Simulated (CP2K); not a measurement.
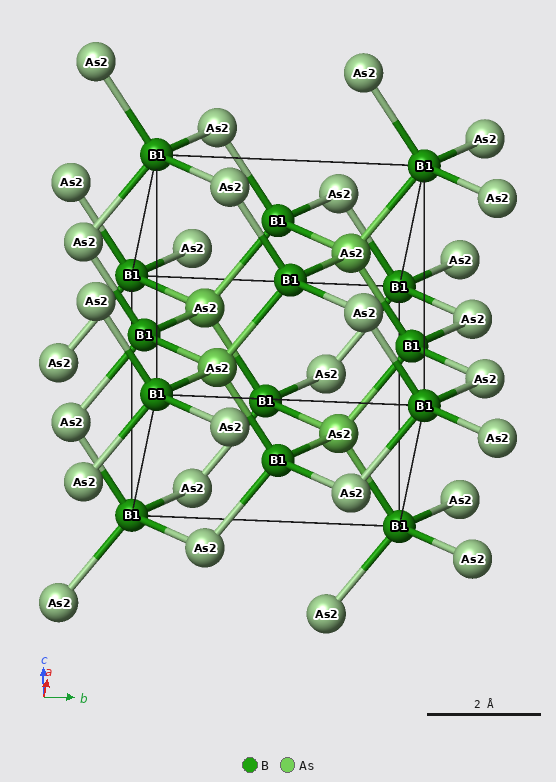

**Figure 1.** The structure (ball-and-stick view of the cell 4 times as large as that of the calculation, set on its symmetry axes, seen at an oblique angle; neighbours outside the cell are drawn fainter; atoms are numbered from 1 in the order of the input). Near neighbours in the crystal (not all of them lie inside the picture): B has 4 As at 2.07 Å; As has 4 B at 2.07 Å.

# Run report: BAs, single-point calculation

The run: single-point calculation of BAs (F-43m, 2 atoms in the cell). Method and program: with the settings of its input (CP2K 2026.2).

The structure was built on a prototype by a generator. The geometry comes from this level: r2SCAN. It belongs to a series of runs on one base structure; here: XC_FUNCTIONAL = PADE.

Input
```
&GLOBAL
 PROJECT run
 RUN_TYPE ENERGY_FORCE
 PRINT_LEVEL LOW
&END GLOBAL
&FORCE_EVAL
 METHOD QS
 STRESS_TENSOR ANALYTICAL
 &DFT
  BASIS_SET_FILE_NAME BASIS_MOLOPT
  POTENTIAL_FILE_NAME GTH_POTENTIALS
  &QS
   EXTRAPOLATION USE_GUESS
  &END QS
  &MGRID
   CUTOFF 350
   REL_CUTOFF 50
  &END MGRID
  &XC
   &XC_FUNCTIONAL PADE
   &END XC_FUNCTIONAL
  &END XC
  &KPOINTS
   SCHEME MONKHORST-PACK 5 5 5
   SYMMETRY F
   FULL_GRID F
  &END KPOINTS
  &SCF
   ADDED_MOS 8
   EPS_SCF 1e-6
   MAX_SCF 80
   &DIAGONALIZATION
   &END DIAGONALIZATION
   &MIXING
    METHOD BROYDEN_MIXING
    ALPHA 0.3
   &END MIXING
   &SMEAR
    METHOD FERMI_DIRAC
    ELECTRONIC_TEMPERATURE [K] 232
   &END SMEAR
   &PRINT
    &ITERATION_INFO
    &END ITERATION_INFO
   &END PRINT
  &END SCF
  &PRINT
   &BAND_STRUCTURE
    FILE_NAME bands.bs
    ADDED_MOS 6
    &KPOINT_SET
     UNITS B_VECTOR
     SPECIAL_POINT 0.00000000 0.00000000 0.00000000
     NPOINTS 0
    &END KPOINT_SET
    &KPOINT_SET
     UNITS B_VECTOR
     SPECIAL_POINT -0.50000000 -0.50000000 0.00000000
     NPOINTS 0
    &END KPOINT_SET
    &KPOINT_SET
     UNITS B_VECTOR
     SPECIAL_POINT -0.37500000 -0.37500000 0.25000000
     NPOINTS 0
    &END KPOINT_SET
    &KPOINT_SET
     UNITS B_VECTOR
     SPECIAL_POINT -0.37500000 0.00000000 0.37500000
     NPOINTS 0
    &END KPOINT_SET
    &KPOINT_SET
     UNITS B_VECTOR
     SPECIAL_POINT 0.00000000 0.00000000 0.50000000
     NPOINTS 0
    &END KPOINT_SET
    &KPOINT_SET
     UNITS B_VECTOR
     SPECIAL_POINT -0.50000000 -0.25000000 0.25000000
     NPOINTS 0
    &END KPOINT_SET
    &KPOINT_SET
     UNITS B_VECTOR
     SPECIAL_POINT 0.00000000 0.39843700 0.39843800
     NPOINTS 0
    &END KPOINT_SET
   &END BAND_STRUCTURE
  &END PRINT
 &END DFT
 &SUBSYS
  &CELL
   A 3.38261161 0.00000000 0.00000000
   B 1.69130580 2.92942758 0.00000000
   C 1.69130580 0.97647586 2.76189081
  &END CELL
  &COORD
   SCALED
   B -0.00000000 0.00000000 0.00000000
   As 0.25000000 0.25000000 0.25000000
  &END COORD
  &KIND B
   BASIS_SET SZV-MOLOPT-SR-GTH
   POTENTIAL GTH-PBE
  &END KIND
  &KIND As
   BASIS_SET SZV-MOLOPT-SR-GTH
   POTENTIAL GTH-PBE
  &END KIND
 &END SUBSYS
 &PRINT
  &STRESS_TENSOR
  &END STRESS_TENSOR
  &FORCES
  &END FORCES
 &END PRINT
&END FORCE_EVAL
```

Command:
```bash
cp2k.psmp -i run.inp
```

The program's output
```
CP2K| version string:                                       CP2K version 2026.2
 CP2K|            -lib tblite libvori libbqb
 CP2K| Input file name                                                   run.inp

 GLOBAL| Force Environment number                                              1
 GLOBAL| Cholesky decomposition library                                ScaLAPACK
 GLOBAL| Direct generalized diagonalization requested                          F
 GLOBAL| Matrix multiplication library                                 ScaLAPACK

 GENERATE|  Preliminary Number of Bonds generated:                             0
 GENERATE|  Achieved consistency in connectivity generation.

 *******************************************************************************
 *******************************************************************************
 **                                                                           **
 **     #####                         ##              ##                      **
 **    ##   ##            ##          ##              ##                      **
 **   ##     ##                       ##            ######                    **
 **   ##     ##  ##   ##  ##   #####  ##  ##   ####   ##    #####    #####    **
 **   ##     ##  ##   ##  ##  ##      ## ##   ##      ##   ##   ##  ##   ##   **
 **   ##  ## ##  ##   ##  ##  ##      ####     ###    ##   ######   ######    **
 **    ##  ###   ##   ##  ##  ##      ## ##      ##   ##   ##       ##        **
 **     #######   #####   ##   #####  ##  ##  ####    ##    #####   ##        **
 **           ##                                                    ##        **
 **                                                                           **
 **                                                ... make the atoms dance   **
 **                                                                           **
 **                      J. Chem. Phys. 152, 194103 (2020)                    **
 **                                                                           **
 *******************************************************************************

 *** available. The full set of unoccupied MOs will be used. Use           ***
 *** 'ADDED_MOS -1' to always use all available MOs and to get rid of this ***
 *** warning.                                                              ***

 TOTAL NUMBERS AND MAXIMUM NUMBERS

  Total number of            - Atomic kinds:                                   2
                             - Atoms:                                          2
                             - Shell sets:                                     2
                             - Shells:                                         4
                             - Primitive Cartesian functions:                  8
                             - Cartesian basis functions:                      8
                             - Spherical basis functions:                      8

  Maximum angular momentum of- Orbital basis functions:                        1
                             - Local part of the GTH pseudopotential:          2
                             - Non-local part of the GTH pseudopotential:      4

 SCF PARAMETERS         Density guess:                                    ATOMIC
                        --------------------------------------------------------
                        max_scf:                                              80
                        max_scf_history:                                       0
                        max_diis:                                              4
                        --------------------------------------------------------
                        eps_scf:                                        1.00E-06
                        eps_scf_history:                                0.00E+00
                        eps_diis:                                       1.00E-01
                        eps_eigval:                                     1.00E-05
                        --------------------------------------------------------
                        level_shift [a.u.]:                             0.000000
                        added MOs                                         4    0
                        --------------------------------------------------------
                        Mixing method:                            BROYDEN_MIXING
                                                charge density mixing in g-space
                        --------------------------------------------------------
                        Smear method:                                FERMI_DIRAC
                        Electronic temperature [K]:                        232.0
                        Electronic temperature [a.u.]:                  7.35E-04
                        Accuracy threshold:                             1.00E-10
                        --------------------------------------------------------
                        No outer SCF

 Extrapolation method: initial_guess

 Number of electrons:                                                          8
 Number of occupied orbitals:                                                  4
 Number of molecular orbitals:                                                 8

 Number of orbital functions:                                                  8
 Number of independent orbital functions:                                      8

 SCF WAVEFUNCTION OPTIMIZATION

  ------------------------------------------------------------------------------
     1 NoMix/Diag. 0.30E+00    0.2     1.27503873        -9.1095128134 -9.11E+00
     2 Broy./Diag. 0.30E+00    0.2     0.02649425        -9.1278706550 -1.84E-02
     3 Broy./Diag. 0.30E+00    0.2     0.02055584        -9.1065634027  2.13E-02
     4 Broy./Diag. 0.30E+00    0.2     0.00273370        -9.0858799997  2.07E-02
     5 Broy./Diag. 0.30E+00    0.3     0.00029378        -9.0851175039  7.62E-04
     6 Broy./Diag. 0.30E+00    0.3     0.00004372        -9.0854806339 -3.63E-04
     7 Broy./Diag. 0.30E+00    0.2     0.00000585        -9.0855357462 -5.51E-05
     8 Broy./Diag. 0.30E+00    0.2     0.00000300        -9.0855960699 -6.03E-05
     9 Broy./Diag. 0.30E+00    0.2     0.00000005        -9.0855975743 -1.50E-06

  *** SCF run converged in     9 steps ***

  Electronic density on regular grids:         -7.9999999994        0.0000000006
  Core density on regular grids:                7.9999999982       -0.0000000018
  Total charge density on r-space grids:       -0.0000000012
  Total charge density g-space grids:          -0.0000000012

  Overlap energy of the core charge distribution:               0.00000007023629
  Self energy of the core charge distribution:                -19.62168858820840
  Core Hamiltonian energy:                                      5.24262753293274
  Hartree energy:                                               7.97263023143822
  Exchange-correlation energy:                                 -2.67916682074374
  Electronic entropic energy:                                  -0.00000000000000
  Fermi energy:                                                 0.33777809952559

  Total energy:                                                -9.08559757434488
  Total energy (extrapolated to T->0):                         -9.08559757434488

 KPOINTS| Band Structure Calculation
 KPOINTS| Number of k-point sets                                               7
 KPOINTS| Number of added MOs/bands                                            6
 KPOINTS| Number of k-points in set    1                                       1
 KPOINTS| In units of b-vector [2pi/Bohr]
 KPOINTS| Special point     1 not specifi     0.000000     0.000000     0.000000
 KPOINTS| Time for k-point line                                            0.001
 KPOINTS| Number of k-points in set    2                                       1
 KPOINTS| In units of b-vector [2pi/Bohr]
 KPOINTS| Special point     1 not specifi    -0.500000    -0.500000     0.000000
 KPOINTS| Time for k-point line                                            0.001
 KPOINTS| Number of k-points in set    3                                       1
 KPOINTS| In units of b-vector [2pi/Bohr]
 KPOINTS| Special point     1 not specifi    -0.375000    -0.375000     0.250000
 KPOINTS| Time for k-point line                                            0.001
 KPOINTS| Number of k-points in set    4                                       1
 KPOINTS| In units of b-vector [2pi/Bohr]
 KPOINTS| Special point     1 not specifi    -0.375000     0.000000     0.375000
 KPOINTS| Time for k-point line                                            0.001
 KPOINTS| Number of k-points in set    5                                       1
 KPOINTS| In units of b-vector [2pi/Bohr]
 KPOINTS| Special point     1 not specifi     0.000000     0.000000     0.500000
 KPOINTS| Time for k-point line                                            0.001
 KPOINTS| Number of k-points in set    6                                       1
 KPOINTS| In units of b-vector [2pi/Bohr]
 KPOINTS| Special point     1 not specifi    -0.500000    -0.250000     0.250000
 KPOINTS| Time for k-point line                                            0.001
 KPOINTS| Number of k-points in set    7                                       1
 KPOINTS| In units of b-vector [2pi/Bohr]
 KPOINTS| Special point     1 not specifi     0.000000     0.398437     0.398438
 KPOINTS| Time for k-point line                                            0.001

 ENERGY| Total FORCE_EVAL ( QS ) energy [hartree]             -9.085597906243200

 FORCES| Atomic forces [hartree/bohr]
 FORCES|   Atom     x               y               z               |f|
 FORCES|      1 -5.22297860E-10  7.98759616E-08  1.26091702E-08   8.08667620E-08
 FORCES|      2  5.19554379E-10 -7.98823410E-08 -1.26099861E-08   8.08731729E-08
 FORCES| Sum    -2.74348091E-12 -6.37943735E-12 -8.15868681E-13
 FORCES| Total atomic force                                       6.99210627E-12

 STRESS| Analytical stress tensor [bar]
 STRESS|                        x                   y                   z
 STRESS|      x        7.07842490350E+04   5.13650830076E-03   3.63205680084E-03
 STRESS|      y        5.13650830076E-03   7.07814376016E+04  -1.42044461569E-01
 STRESS|      z        3.63205680084E-03  -1.42044461569E-01   7.07839774032E+04
 STRESS| 1/3 Trace                                             7.07832213466E+04
 STRESS| Determinant                                           3.54642655572E+14

 STRESS| Eigenvectors and eigenvalues of the analytical stress tensor [bar]
 STRESS|                        1                   2                   3
 STRESS| Eigenvalues   7.07814296720E+04   7.07839852804E+04   7.07842490874E+04
 STRESS|      x          -0.001890756273     -0.012663593532      0.999918025860
 STRESS|      y           0.998447463352     -0.055688994942      0.001182694959
 STRESS|      z           0.055669452716      0.998367852668      0.012749227155
```

File bands.bs
```
# Set 1: 1 special points, 1 k-points, 8 bands
#  Special point 1          0.00000000     0.00000000     0.00000000  not specified
#  Point 1      Spin 1:     0.00000000     0.00000000     0.00000000       1.00000000
#   Band    Energy [eV]     Occupation
       1    -8.32311122     2.00000000
       2     7.48126777     2.00000000
       3     7.48126879     2.00000000
       4     7.48126959     2.00000000
       5    11.56624447     0.00000000
       6    11.56624573     0.00000000
       7    11.56624722     0.00000000
       8    13.14825561     0.00000000
# Set 2: 1 special points, 1 k-points, 8 bands
#  Special point 1         -0.50000000    -0.50000000     0.00000000  not specified
#  Point 1      Spin 1:    -0.50000000    -0.50000000     0.00000000       1.00000000
#   Band    Energy [eV]     Occupation
       1    -4.17271512     2.00000000
       2    -1.51585637     2.00000000
       3     2.90590151     2.00000000
       4     2.90590204     2.00000000
       5    12.48753581     0.00000000
       6    12.61459330     0.00000000
       7    19.42925539     0.00000000
       8    19.42925776     0.00000000
# Set 3: 1 special points, 1 k-points, 8 bands
#  Special point 1         -0.37500000    -0.37500000     0.25000000  not specified
#  Point 1      Spin 1:    -0.37500000    -0.37500000     0.25000000       1.00000000
#   Band    Energy [eV]     Occupation
       1    -4.20569689     2.00000000
       2    -1.11467957     2.00000000
       3     1.00091441     2.00000000
       4     3.55273046     2.00000000
       5    12.86070059     0.00000000
       6    16.01033764     0.00000000
       7    18.04975999     0.00000000
       8    19.31225825     0.00000000
# Set 4: 1 special points, 1 k-points, 8 bands
#  Special point 1         -0.37500000     0.00000000     0.37500000  not specified
#  Point 1      Spin 1:    -0.37500000     0.00000000     0.37500000       1.00000000
#   Band    Energy [eV]     Occupation
       1    -4.20569690     2.00000000
       2    -1.11467957     2.00000000
       3     1.00091441     2.00000000
       4     3.55273048     2.00000000
       5    12.86070062     0.00000000
       6    16.01033760     0.00000000
       7    18.04975999     0.00000000
       8    19.31225825     0.00000000
# Set 5: 1 special points, 1 k-points, 8 bands
#  Special point 1          0.00000000     0.00000000     0.50000000  not specified
#  Point 1      Spin 1:     0.00000000     0.00000000     0.50000000       1.00000000
#   Band    Energy [eV]     Occupation
       1    -5.46711985     2.00000000
       2    -1.85374447     2.00000000
       3     5.33256547     2.00000000
       4     5.33256614     2.00000000
       5    11.87283992     0.00000000
       6    14.67507809     0.00000000
       7    14.67507965     0.00000000
       8    20.32250047     0.00000000
# Set 6: 1 special points, 1 k-points, 8 bands
#  Special point 1         -0.50000000    -0.25000000     0.25000000  not specified
#  Point 1      Spin 1:    -0.50000000    -0.25000000     0.25000000       1.00000000
#   Band    Energy [eV]     Occupation
       1    -4.00346864     2.00000000
       2    -1.00811653     2.00000000
       3     1.44723915     2.00000000
       4     1.87637442     2.00000000
       5    14.91218689     0.00000000
       6    16.84390473     0.00000000
       7    17.06506391     0.00000000
       8    18.79021505     0.00000000
# Set 7: 1 special points, 1 k-points, 8 bands
#  Special point 1          0.00000000     0.39843700     0.39843800  not specified
#  Point 1      Spin 1:     0.00000000     0.39843700     0.39843800       1.00000000
#   Band    Energy [eV]     Occupation
       1    -5.12887056     2.00000000
       2    -0.25424823     2.00000000
       3     3.15757945     2.00000000
       4     3.15758083     2.00000000
       5    11.48564412     0.00000000
       6    13.98574260     0.00000000
       7    18.80942444     0.00000000
       8    18.80943007     0.00000000
```

Summary

```json
{"quantity": "outcome", "value": "converged"}
{"quantity": "space group (tolerance 0.01 Å)", "value": "F-43m (216)"}
{"quantity": "electrons treated", "value": "8"}
{"quantity": "free energy", "value": "−247.2317 eV"}
{"quantity": "band gap", "value": "4.00 eV"}
{"quantity": "pressure", "value": "7.08 GPa"}
{"quantity": "largest force (length of the vector)", "value": "under 0.001 eV/Å"}
{"quantity": "hardware", "value": "2 threads of Arm Neoverse V1, 112 GiB of memory available, shared host"}
{"quantity": "wall time", "value": "3 s (CPU time 5.2 s)"}
{"quantity": "peak memory", "value": "0.18 GiB"}
```

Remarks

Settings noted for this run: XC_FUNCTIONAL = PADE. The cell is under a pressure of 7.1 GPa at this level, so it is not at its volume of zero pressure.
